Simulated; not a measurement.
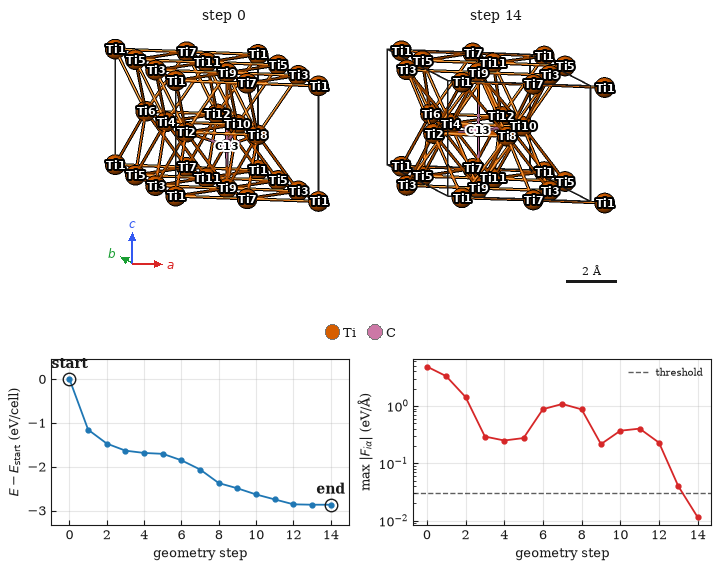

First and last geometry of a relaxation of a defect cell of composition Ti12C, with the history of the run. A ball-and-stick model of the cell of the calculation, seen slightly off an axis.

It is an interstitial C in hcp Ti. The run was meant to prepare an end point of a later path (interstitial hop) calculation, from a guessed geometry; whether the relaxed structure still is that end point isn't judged here.

These are results of DFT PBE, scalar-relativistic, plane waves, PAW, not measurements. Set-up: plane-wave cutoff 420 eV; k-point mesh 4 × 3 × 5; occupations gaussian; smearing width 0.15 eV; no spin polarisation; atoms relaxed in a fixed cell; force threshold 0.03 eV/Å; at most 60 steps.

Question: Read the history and describe the run.

Answer: It converged. After 14 geometry steps the energy has fallen by 2.867 eV per cell of the calculation. The largest force component goes from 4.9 to 0.011 eV/Å. C13 moves most: 1.08 Å along [−3 1 3]. By element the largest moves are C 1.08 Å, Ti 0.99 Å. The lattice vectors keep their values. Some distances before and after: Ti4–C13 3.462 → 2.055 Å, Ti2–Ti10 2.950 → 4.084 Å, Ti2–Ti7 4.134 → 3.043 Å, Ti1–Ti3 2.950 → 4.030 Å. New near contacts form, among them: Ti1–Ti8 (4.13 → 3.11 Å), Ti1–Ti8 (4.13 → 3.12 Å), Ti2–Ti7 (4.13 → 3.04 Å), Ti3–Ti10 (4.13 → 3.11 Å). Near contacts open, among them: Ti1–Ti3 (2.95 → 4.03 Å), Ti2–Ti10 (2.95 → 4.08 Å), Ti2–Ti6 (2.95 → 3.90 Å), Ti3–Ti11 (2.95 → 3.91 Å). Among the angles between lasting bonds that change: Ti2–C13–Ti10 108.9° → 178.0°, Ti8–C13–Ti10 108.6° → 85.3°, Ti2–C13–Ti9 110.3° → 90.1°. The run took 92 s on 4 threads of Intel(R) Xeon(R) 6975P-C (Granite Rapids), with other jobs on the host, peak memory 1 GiB.

```json
{"step": "0", "E − E(0), meV/atom": "0.00", "largest force component, eV/Å": "4.8507"}
{"step": "1", "E − E(0), meV/atom": "-88.84", "largest force component, eV/Å": "3.2971"}
{"step": "2", "E − E(0), meV/atom": "-113.23", "largest force component, eV/Å": "1.4291"}
{"step": "3", "E − E(0), meV/atom": "-125.63", "largest force component, eV/Å": "0.2927"}
{"step": "4", "E − E(0), meV/atom": "-129.66", "largest force component, eV/Å": "0.2495"}
{"step": "5", "E − E(0), meV/atom": "-131.21", "largest force component, eV/Å": "0.2753"}
{"step": "6", "E − E(0), meV/atom": "-142.58", "largest force component, eV/Å": "0.8765"}
{"step": "7", "E − E(0), meV/atom": "-158.75", "largest force component, eV/Å": "1.0793"}
{"step": "8", "E − E(0), meV/atom": "-182.59", "largest force component, eV/Å": "0.8701"}
{"step": "9", "E − E(0), meV/atom": "-191.79", "largest force component, eV/Å": "0.2157"}
{"step": "10", "E − E(0), meV/atom": "-202.56", "largest force component, eV/Å": "0.3694"}
{"step": "11", "E − E(0), meV/atom": "-211.26", "largest force component, eV/Å": "0.4017"}
{"step": "12", "E − E(0), meV/atom": "-219.86", "largest force component, eV/Å": "0.2288"}
{"step": "13", "E − E(0), meV/atom": "-220.52", "largest force component, eV/Å": "0.0397"}
{"step": "14", "E − E(0), meV/atom": "-220.56", "largest force component, eV/Å": "0.0115"}
```

Limits of the set-up: the periodic images lie only 4.7 Å apart, so the values are limited by the cell's size.
